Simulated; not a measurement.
## Electronic structure of TlI (slab) in real space

Input file:

```
crystal:
  lattice:
    - [4.2861014512, 0.0, 0.0]
    - [0.0, 6.061462802, 0.0]
    - [0.0, 0.0, 24.092194203]
  atoms:
    - { symbol: Tl, position: [0.0, 0.5, 0.3113041484] }
    - { symbol: I, position: [0.5, 0.0, 0.3113041484] }
    - { symbol: Tl, position: [0.0, 0.0, 0.4371013828] }
    - { symbol: I, position: [0.5, 0.5, 0.4371013828] }
    - { symbol: Tl, position: [0.0, 0.5, 0.5628986172] }
    - { symbol: I, position: [0.5, 0.0, 0.5628986172] }
    - { symbol: Tl, position: [0.0, 0.0, 0.6886958516] }
    - { symbol: I, position: [0.5, 0.5, 0.6886958516] }
basis:
  ecutwfc: 420
kpoints:
  mp_grid: { grid: [6, 5, 1] }
hamiltonian:
  xc: pbe
scf:
  occupations: { method: gaussian, width: 0.05 }
output:
  forces: true
  eigenvalues: true
  write_density: true
  write_potential: true
  elf: true
  volumetric_format: npy
efield:
  axis: 3
  dipole_correction: true
  ramp_width: 0.04
```

Run with:

```sh
dft run input.yaml --threads 2 --pin off --max-ram 5632MiB --backend cpu --events-out ev --progress --plain --runs-dir out
```

Built by placing these elements on a known structure type.

Computed with an electronic-structure code, DFT PBE, scalar-relativistic, plane waves, PAW.

In a PAW calculation such maps are meaningful between the atoms, not at the nuclei.

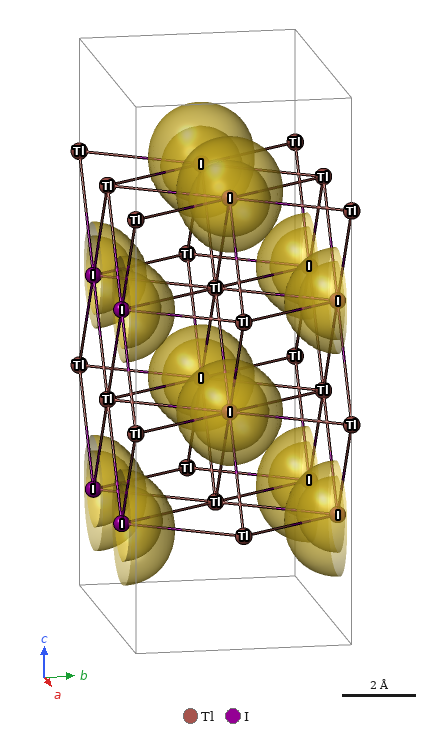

Figure 1. Isosurface of the ELF at 0.7 (yellow), seen slightly off an axis. Only the valence region is drawn (cores and ρ < 0.01 e/Å³ removed). Sticks mark near contacts.

Identify the bonds, lone pairs and shells in this picture.

Answer. The ELF exceeds this value in four regions wrapped around I (the valence shell of each), counted in one cell of 8 atoms. Counts are for one cell; the picture repeats the cell along the surface. Along the contacts the grid gives the following. Tl–I (3.71 Å): the ELF peaks at about 0.75 in the valence shell of I, 1.3 Å from its nucleus, and drops to about 0.10 between the two atoms.

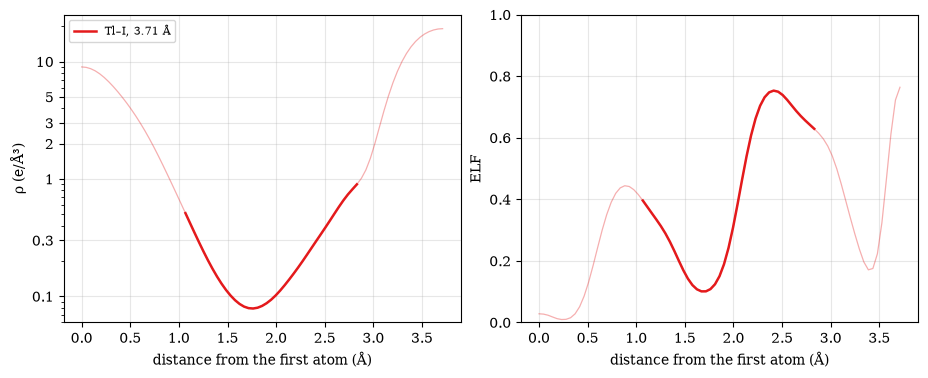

Figure 2. Valence pseudo-density and ELF along straight lines between neighbouring atoms. Thin, pale parts lie inside the atomic spheres.

What can be read from the curves?

Answer. Tl–I (3.71 Å): ρ is about 0.08 e/Å³ halfway; the ELF peaks at about 0.75 in the valence shell of I, 1.3 Å from its nucleus, and drops to about 0.10 between the two atoms.

Does the calculation give a band gap?

Answer. It is gapped, with a Kohn–Sham gap of 1.9 eV at the computed k-points (the band edges may lie off the mesh, which would make the gap smaller).

Cost: the PBE single point behind this (8 atoms in its input) needed 34 s of wall time on 2 threads of Arm Neoverse V1, with a peak memory of 1.1 GiB. The host was shared, and the program was a development build.
